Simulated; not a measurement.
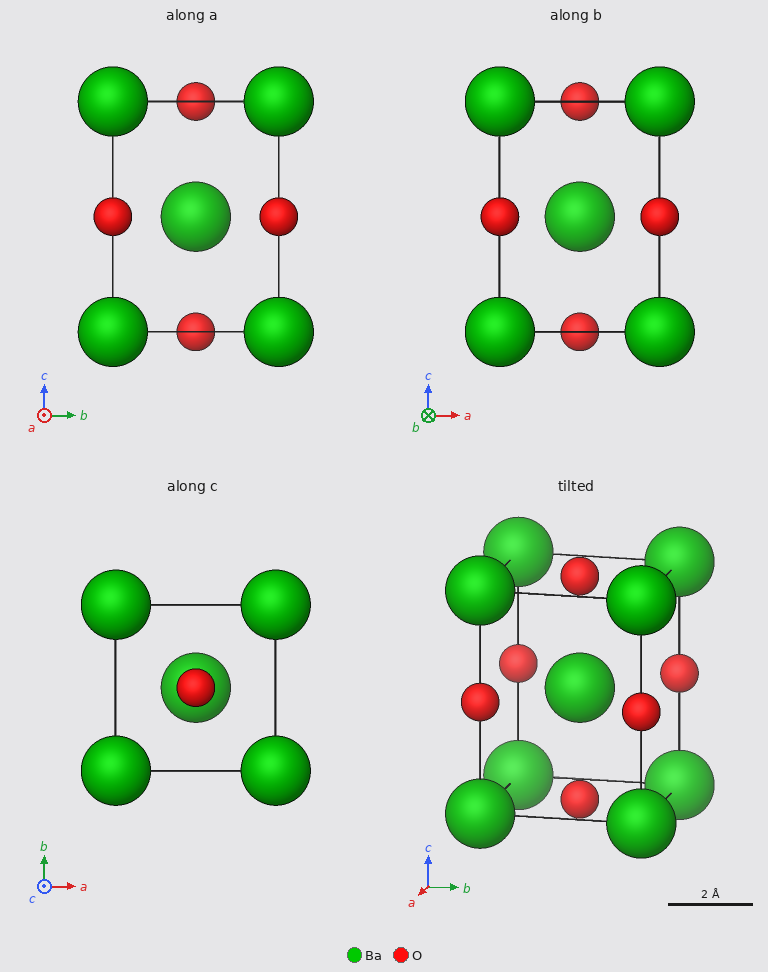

The crystal in a spheres-only representation, seen along the a axis, along the b axis, along the c axis and slightly off an axis. The outline marks the conventional unit cell.

Lattice parameters: a = 3.8466 Å, b = 3.9936 Å, c = 5.5439 Å, α = 90.000°, β = 90.000°, γ = 90.000°.

> Reconstruct the structure as a CIF in P1 with every atom of the cell.

```cif
data_structure
_symmetry_space_group_name_H-M 'P 1'
_symmetry_Int_Tables_number 1
_cell_length_a 3.8466
_cell_length_b 3.9936
_cell_length_c 5.5439
_cell_angle_alpha 90.000
_cell_angle_beta 90.000
_cell_angle_gamma 90.000
_cell_volume 85.16
loop_
_atom_site_label
_atom_site_type_symbol
_atom_site_fract_x
_atom_site_fract_y
_atom_site_fract_z
_atom_site_occupancy
Ba1 Ba 0.0000 0.0000 0.0000 1
O1 O 0.0000 0.0000 0.5000 1
Ba2 Ba 0.5000 0.5000 0.5000 1
O2 O 0.5000 0.5000 0.0000 1
```

The cell started as a structure type filled with these elements by a generator (whether the compound takes this form wasn't checked). The cell was then strained or its atoms displaced on purpose. It went into a calculation with the program.

Timing: the r2SCAN single point behind this (2 atoms in its input) needed 2.1 s of wall time on 4 threads (processor not recorded). The program was a development build.
